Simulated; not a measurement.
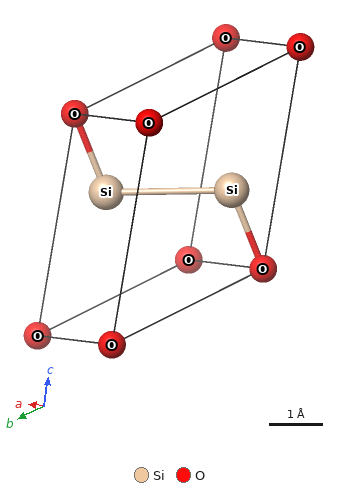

Figure 1. The structure as given in the input (ball-and-stick view of the reduced cell, seen at an oblique angle). Near neighbours in the crystal (not all of them lie inside the picture): Si has 1 O at 1.66 Å and 4 Si at 2.53 Å; O has 2 Si at 1.66 Å.

Run report: Si₂O, single-point calculation

Si₂O (3 atoms in the cell), computed with DFT, PBE, plane waves, PAW, no spin polarisation.

The structure was made by a generator; it need not be a known phase.

## Log
```
Warning: output.forces, output.stress, relax.cell or npt_langevin: where a Kohn–Sham band that disperses or a degenerate level is filled in part under the method tetrahedron, the forces or the stress that this run publishes need not agree with its energy (scf.occupations.method in the input reference, under Limitations); prefer a smearing scheme for the forces or the stress
Engine: dft, x86_64-unknown-linux-gnu
Pseudopotentials: kind: paw
Pseudopotential: Si, paw, valence charge 4, recommended cutoff 420 eV (normal), Si.paw
Pseudopotential: O, paw, valence charge 6, recommended cutoff 420 eV (normal), O.paw
Functional definition: PBE
  parameter kappa = 0.804
  parameter beta = 0.06672455060314922
  exchange = pbe_x(kappa = kappa, mu = beta*pi^2/3)
  correlation = pbe_c(beta = beta)
Crystal: 3 atoms, lattice volume = 47.475 Å³
Basis set: ecut = 420 eV, 925 PW (Γ), exchange–correlation on 96×96×72 points (27 copies of the dense FFT grid, shifted against one another)
Bands: 11, of which v1, the nominal top of the filled ones, is band 7 counted from 1 (6 counted from 0)
Symmetry: 8 space group operations
Space group: Fmmm (ITA 69), of the structure as read, at distance tolerance 3.6e-5 Å
k-points: 428 of 2744
Non-local potential: Si, projectors of the file, l = 0: 2, l = 1: 2, l = 2: 2
Non-local potential: O, projectors of the file, l = 0: 2, l = 1: 2, l = 2: 1
PAW form: soft (Blöchl's): semilocal exchange-correlation on the pseudo side does not see the compensation charge
PAW one-centre angular grid: Si, 110 points (default); XC on 64 Gauss nodes
PAW one-centre angular grid: O, 110 points (default); XC on 64 Gauss nodes
Initial density: superposition of atomic densities (neutral atoms: chi_scale 0, normalization atom), corrected by the library's trained network
Initial wavefunctions: pseudopotential atomic-orbital guess
Functional: x = pbe(κ = 0.804, μ = 0.2195149727645171), c = pbe(β = 0.06672455060314922)
SCF iter   1: F=—  HF=-1839.194557 eV  |F-HF|=—  |Δ(HF+E_count)|=         —  Δρ=4.09e-3  dr2=5.93e-3  ethr=1.77e-3  ⟨swp⟩=6.3  Hψ=37077  notcnv=0
preconditioner: auto → Kerker (q_TF=auto, 2.226 Å⁻¹)  [metal: no gap  n_scr=10 (ndim 8)  ℏωp=18.7 eV  f_vac=0.009]
SCF iter   2: F=—  HF=-1839.195132 eV  |F-HF|=—  |Δ(HF+E_count)|=   5.75e-4  Δρ=2.44e-3  dr2=2.23e-3  ethr=4.24e-5  ⟨swp⟩=1.8  Hψ=9074  notcnv=0  defer=14
SCF iter   3: F=—  HF=-1839.195379 eV  |F-HF|=—  |Δ(HF+E_count)|=   2.47e-4  Δρ=7.63e-4  dr2=3.04e-4  ethr=1.59e-5  ⟨swp⟩=3.0  Hψ=8824  notcnv=0  defer=14
SCF iter   4: F=—  HF=-1839.195360 eV  |F-HF|=—  |Δ(HF+E_count)|=   1.82e-5  Δρ=2.28e-4  dr2=4.62e-5  ethr=2.17e-6  ⟨swp⟩=2.3  Hψ=8643  notcnv=0  defer=14
SCF iter   5: F=—  HF=-1839.195394 eV  |F-HF|=—  |Δ(HF+E_count)|=   3.37e-5  Δρ=1.09e-4  dr2=6.43e-6  ethr=3.30e-7  ⟨swp⟩=2.4  Hψ=8762  notcnv=0  defer=14
SCF iter   6: F=—  HF=-1839.195401 eV  |F-HF|=—  |Δ(HF+E_count)|=   7.25e-6  Δρ=3.99e-5  dr2=5.34e-7  ethr=4.59e-8  ⟨swp⟩=2.8  Hψ=9138  notcnv=0  defer=14
SCF iter   7: F=-1839.195402 eV  HF=-1839.195402 eV  |F-HF|=1.83e-8  |Δ(HF+E_count)|=   5.22e-7  Δρ=6.04e-6  dr2=1.51e-8  ethr=7.14e-10  ⟨swp⟩=5.1  Hψ=18015  notcnv=0
SCF 1 converged in 7 iterations: F = -1839.195402 eV  dr2 = 1.51e-8
  greatest PAW one-centre occupation: 0.860 electrons in one spin orbital (limit 2), on the O atom at site 2 (counted from 0), in its partial waves of l = 0
SCF converged after 7 iterations
Stability not checked: this state was not tested for a lower state beside it, because cold or Methfessel-Paxton smearing, or corrected tetrahedra, fill the levels in a way that the test cannot read (fill_not_monotonic; see scf.lower_state_search)
Free energy (F): -1839.195402 eV
Harris-Foulkes:  -1839.195402 eV  (|F-HF|=1.83e-8)
Internal energy: -1839.195388 eV  (E = F + TS)
E sigma→0 (E₀):  -1839.195402 eV
Entropy (-TS):   -0.000014 eV (-0.005 meV/atom)
Fermi energy:    6.668527 eV
--- Per-component energies (eV) ---
  E_band       = -16.431131
  E_kinetic    = 259.049718
  E_local      = -538.941182  (includes V_loc(G=0)·N_el)
  E_nonlocal   = 98.829928
  E_hartree    = 196.666893
  E_xc         = -184.229910
  E_vxc        = -187.718203  (∫ρ·V_xc dr)
  E_paw        = -1183.786722  (= ΣΔE_a)
  E_vpaw       = -40.988416  (= ΣTr[D̂ρ^β])
  E_aug_tail   = 0.002536  (compensation charges beyond the density's cutoff)
  E_ewald      = -486.786649
  E_smearing   = -0.000014  (= −TS)
  E_closure    = -0.000000  (closes the sum)
  Σ components = -1839.195402   (vs F -1839.195402, Δ=0.00e0)
--- Forces (eV/Å), atoms counted from 1 ---
  atom   1  Si     0.00000000     0.00000000     0.00840590
  atom   2  Si     0.00000000     0.00000000    -0.00840590
  atom   3  O      0.00000000     0.00000000    -0.00000000
  max |Σ_I F_I| component: 6.31e-30 eV/Å
--- Stress (GPa, compression-positive) ---
       -0.012718       0.000000       0.000000
        0.000000      -0.015458       0.000000
        0.000000       0.000000      -0.162196
  P = ⅓ Tr σ = -0.0635 GPa (-0.635 kbar)
--- Band table (eV; the first three rows and the last of 428) ---
  k-point 0: bands = ["-14.2739", "-3.5619", "-3.1595", "2.0346", "2.0346", "5.8383", "5.8391", "7.5931", "10.1038", "11.9804", "12.2891"]
  k-point 1: bands = ["-14.2654", "-3.6878", "-2.9805", "1.9957", "2.0319", "5.2953", "5.9097", "7.8877", "10.4581", "11.9438", "12.4329"]
  k-point 2: bands = ["-14.2415", "-3.8592", "-2.6551", "1.8684", "2.0253", "4.3477", "6.1184", "8.2372", "11.1427", "12.1712", "12.7063"]
  k-point 427: bands = ["-14.1486", "-5.8181", "0.3123", "1.5989", "1.5991", "5.6743", "7.1841", "7.1847", "9.0786", "9.5355", "14.2728"]
```

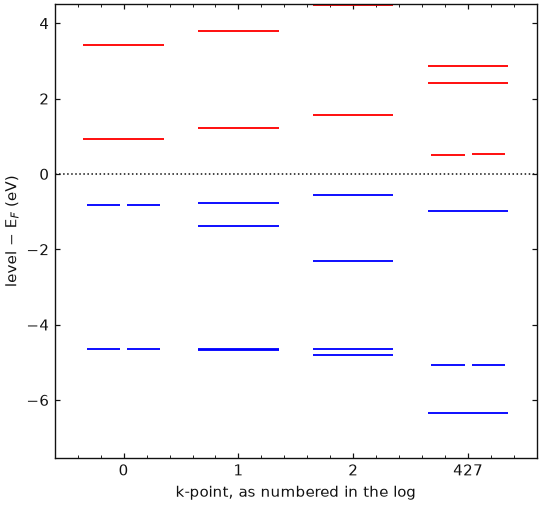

Figure 2. Kohn–Sham levels near the Fermi level (dotted) at the few k-points that the log prints; levels within 0.02 eV of each other stand side by side. The system is metallic on the full mesh.

This output came from the following input.

## The input
```yaml
crystal:
  lattice:
    - [0.0, 2.4446804366, 3.9720841664]
    - [2.4445385702, 0.0, 3.9720841664]
    - [2.4445385702, 2.4446804366, 0.0]
  atoms:
    - { symbol: Si, position: [0.2084347609, 0.2084347609, 0.7915652391] }
    - { symbol: Si, position: [0.7915652391, 0.7915652391, 0.2084347609] }
    - { symbol: O, position: [0.0, 0.0, 0.0] }
basis:
  ecutwfc: 420
  xc_grid: 3
kpoints:
  mp_grid: { grid: [14, 14, 14] }
hamiltonian:
  xc: pbe
scf:
  occupations: { method: tetrahedron }
output:
  forces: true
  eigenvalues: true
  stress: true
```

Launched with:
```bash
dft run input.yaml --threads 1 --pin off --max-ram 2560MiB --backend cpu --events-out ev --progress --plain --runs-dir out
```

## Key numbers

- outcome: converged
- space group (tolerance 0.01 Å): I4/mmm (139)
- electrons treated: 14
- free energy: −1839.1954 eV
- Fermi energy: 6.669 eV
- gap on the k-point mesh: none (metallic)
- pressure: −0.06 GPa
- largest force (length of the vector): 0.008 eV/Å
- hardware: 1 thread of Intel Xeon (Granite Rapids), 192 GiB of memory available, shared host
- wall time: 6.3 s
- peak memory: 0.53 GiB

## Remarks

Settings noted for this run: scf.occupations.width removed; scf.occupations.method set to tetrahedron (from gaussian); basis.xc_grid set to 3. The program warns: forces and stress from tetrahedron occupations may miss the slope of the energy.
